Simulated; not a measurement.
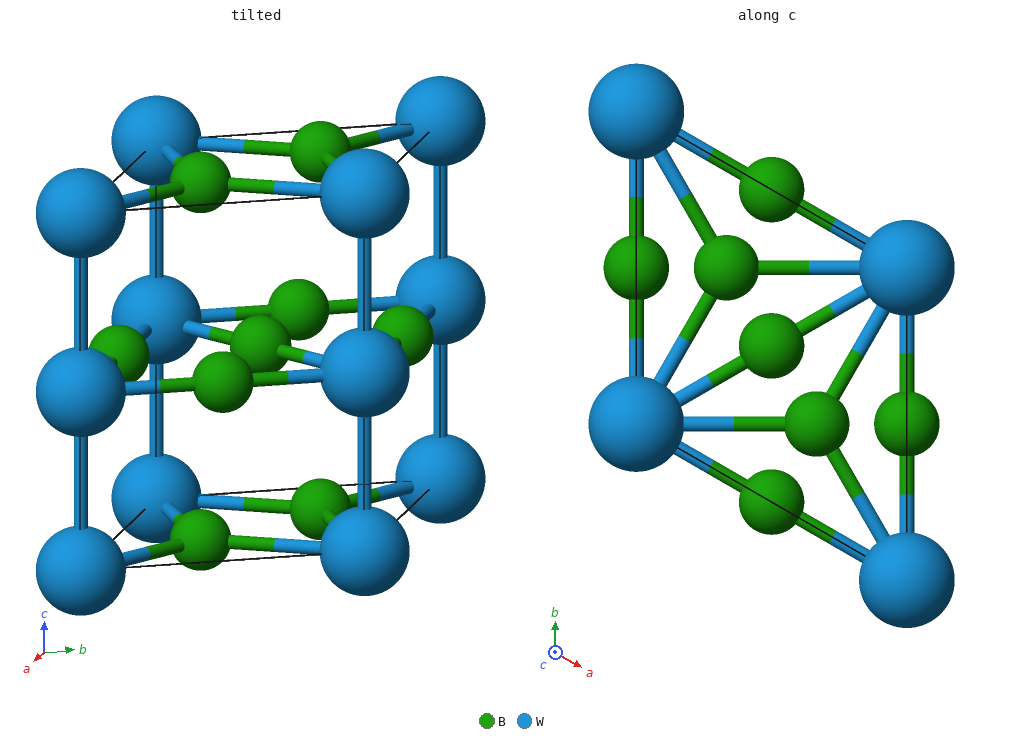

Ball-and-stick representation of a periodic structure, projected slightly off an axis and along the c axis. The wireframe shows the conventional unit cell. Cell: a = 4.19 Å, b = 4.19 Å, c = 5.27 Å, α = 90.00°, β = 90.00°, γ = 120.00°.

Source of the structure: a random cell made by a generator, so it need not be a real form of the compound. Earlier steps of the study may have refined or changed the cell and positions. The program was used for an electronic-structure calculation on it.

Give a description of the structure.

Answer. The formula is B₅W₂. It belongs to space group P6/mmm (No. 191) and has a primitive hexagonal lattice. Content of the cell: 5 B, 2 W (Z = 1). Each W is bonded to six B and two W (about 2.1 to 2.4 Å to B, 2.6 Å to W). B takes two kinds of site: 3g with two W in a linear arrangement at about 2.1 Å; 2c with three W in a trigonal planar arrangement at about 2.4 Å. The bonds build a three-dimensional framework.

The calculation: unnamed code, DFT PBE, scalar-relativistic, plane waves, PAW, with plane waves to 420 eV, a 12×12×8 mesh of k-points, Gaussian smearing of 0.1 eV, no spin polarisation.

Predict the gap.

Answer. No gap: in this calculation bands cross the Fermi level.

What net charge does each kind of atom have (Bader)?

Answer. B -0.18 e; W +0.34 to +0.55 e.

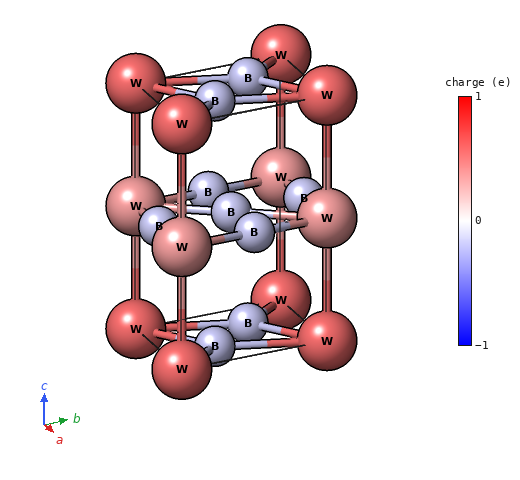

The atoms coloured by those charges. The run's cell of 7 atoms is drawn.

Is the structure in equilibrium?

Answer. Yes. All forces vanish to within 0.01 eV/Å. The pressure is 0.0 GPa, close to zero.

Timing: a run of the PBE single point behind this (7 atoms in its input) took 98 s of wall time on one thread of Intel Xeon 6975P-C (Granite Rapids), with a peak memory of 0.62 GiB. Launch command: `dft run input.yaml --threads 1 --pin off --max-ram 2560MiB --backend cpu --events-out ev --progress --plain --runs-dir out`. The host was shared, and the program was a development build.
